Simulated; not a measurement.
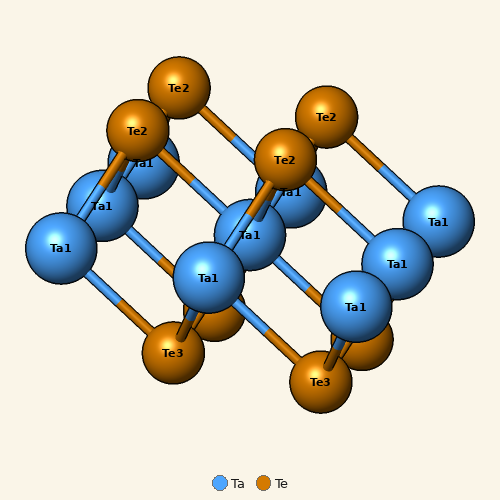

The system is a two-dimensional sheet of TaTe₂ of the 1T type (3 atoms in the cell); the picture shows the reference structure. The lattice constant and the thickness of a sheet are varied, nothing relaxed. The first coordinate is: lattice constant a of the sheet (both vectors scaled alike); the second: thickness: height of Te2 above Te3, all heights scaled alike. Grid: 7 × 7 points. Points are written as (first, second). All energies are given in meV/atom relative to the lowest grid point. Theory: DFT PBE+D3(BJ), scalar-relativistic, plane waves, PAW. Settings: cutoff 420 eV, k-mesh 15×15×1, gaussian smearing 0.1 eV, no spin polarisation.

Its coordinates:

```yaml
crystal:
  lattice:
    - [3.61800, 0.00000, 0.00000]
    - [-1.80900, 3.13328, 0.00000]
    - [0.00000, 0.00000, 32.00000]
  atoms:
    - { symbol: Ta, position: [0.00000, 0.00000, 0.50000] }
    - { symbol: Te, position: [0.33333, 0.66667, 0.55797] }
    - { symbol: Te, position: [0.66667, 0.33333, 0.44203] }
```

Range: lattice constant a of the sheet (both vectors scaled alike) from 3.437 to 3.799 Å; thickness: height of Te2 above Te3, all heights scaled alike from 3.469 to 3.951 Å.

Question: What landscape does the calculation give?

Answer: The lowest grid point is at (3.618 Å, 3.710 Å). It is the only kind of minimum in the scanned range. The highest grid point, (3.437 Å, 3.469 Å), lies 250 meV/atom above the lowest. Round the minimum the valley is strongly tilted: raising the first coordinate shifts the best value of the second coordinate downwards (coupling k₁₂/√(k₁₁k₂₂) about 0.7).

| second ↓, first → | 3.437 | 3.497 | 3.558 | 3.618 | 3.678 | 3.739 | 3.799 |
| --- | --- | --- | --- | --- | --- | --- | --- |
| 3.951 | 53 | 36 | 36 | 52 | 80 | 122 | 172 |
| 3.871 | 50 | 24 | 15 | 24 | 46 | 81 | 127 |
| 3.790 | 59 | 23 | 5 | 6 | 21 | 50 | 89 |
| 3.710 | 82 | 35 | 8 | 0 | 7 | 28 | 61 |
| 3.630 | 120 | 62 | 24 | 6 | 4 | 17 | 43 |
| 3.549 | 176 | 105 | 55 | 26 | 14 | 18 | 35 |
| 3.469 | 250 | 164 | 101 | 60 | 37 | 31 | 40 |

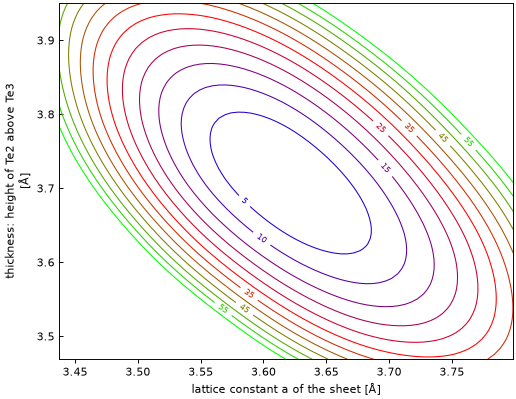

In the figure: contour lines labelled in meV/atom (none above 60). Between grid points the surface is interpolated.

Each point was launched as `dft run input.yaml --threads 1 --pin off --max-ram 3072MiB --backend cpu --events-out ev --progress --plain --runs-dir out`. Time for the 49 points that were run: 11 min on 1 thread of Arm Neoverse V2, with other jobs on the host.
